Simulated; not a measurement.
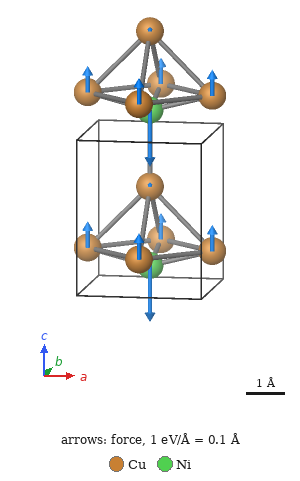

Starting geometry of crystalline Cu₃Ni (a generated structure, set up in P4mm) (coarse preliminary run) with the computed forces as blue arrows. Style: ball-and-stick. Shown: the cell of the calculation, repeated 1 × 1 × 2 with one cell outlined, slightly off an axis.

Method: DFT PBE, scalar-relativistic, plane waves, PAW.

Input
```yaml
crystal:
  lattice:
    - [3.37772487, 0.0, 0.0]
    - [0.0, 3.37772487, 0.0]
    - [0.0, 0.0, 4.20264084]
  atoms:
    - { symbol: Cu, position: [0.5, 0.5, 0.64923536] }
    - { symbol: Cu, position: [0.5, 0.0, 0.24468516] }
    - { symbol: Cu, position: [0.0, 0.5, 0.24468516] }
    - { symbol: Ni, position: [0.5, 0.5, 0.14090133], spin: 2.0 }
basis:
  ecutwfc: 420
kpoints:
  mp_grid: { grid: [6, 6, 4] }
hamiltonian:
  xc: pbe
scf:
  occupations: { method: gaussian, width: 0.1 }
  lower_state_search: "off"
output:
  forces: true
  stress: true
  eigenvalues: true
  populations: true
magnetization:
  spin_polarized: true
relax:
  adjacent_minimum: "off"
  f_tol: 0.04
  max_steps: 70
  cell: { stress_tol: 0.4 }
```

Launched with:
```bash
dft run input.yaml --threads 4 --pin off --max-ram 8192MiB --backend cpu --events-out ev --progress --plain --runs-dir out
```

> Is this structure relaxed? If not, where do the atoms go?

It isn't relaxed: the largest force vector, on Ni4, is 15.32 eV/Å. The atoms end up moving mostly along the starting forces (cosine between the two patterns 0.97). The largest move relative to the cell is that of Ni4, 0.70 Å along −c. By element the largest moves are Ni 0.70 Å, Cu 0.42 Å. Cell: a = b 3.378 → 3.352 Å (−0.8 %), c 4.203 → 5.895 Å (+40.3 %). Volume +38.2 %. Some distances before and after: Cu1–Ni4 2.136 → 3.559 Å, Cu2–Ni4 1.744 → 2.412 Å, Cu1–Ni4 (another image) 2.066 → 2.336 Å, Cu1–Cu2 2.396 → 2.478 Å. Bond angles that change, for instance: Cu2–Ni4–Cu2 151.0° → 88.0°, Cu1–Ni4–Cu2 104.5° → 136.0°, Cu2–Ni4–Cu3 86.4° → 58.9°. The space group stays P4mm (No. 99). After 17 accepted moves (20 points after the start) the energy has fallen by 2960 meV per atom. The largest force component goes from 15 to 0.0019 eV/Å. Pressure: 137.03 GPa at the start and −0.01 GPa at the end. At 3 points the geometry stayed and the basis and grid were re-selected for the new cell (energy shift of 60.7 meV per atom at most each time). The program noted that the starting moments weren't kept. The run may lie on a higher electronic state than the lowest, so the end point isn't shown to be the ground-state structure. Cost: 110 s on 4 threads of Intel(R) Xeon(R) Platinum 8488C (Sapphire Rapids), with other jobs on the host, peak memory 0.56 GiB.

Limits of the set-up: the k-point mesh is coarse for a cell with partly filled bands.
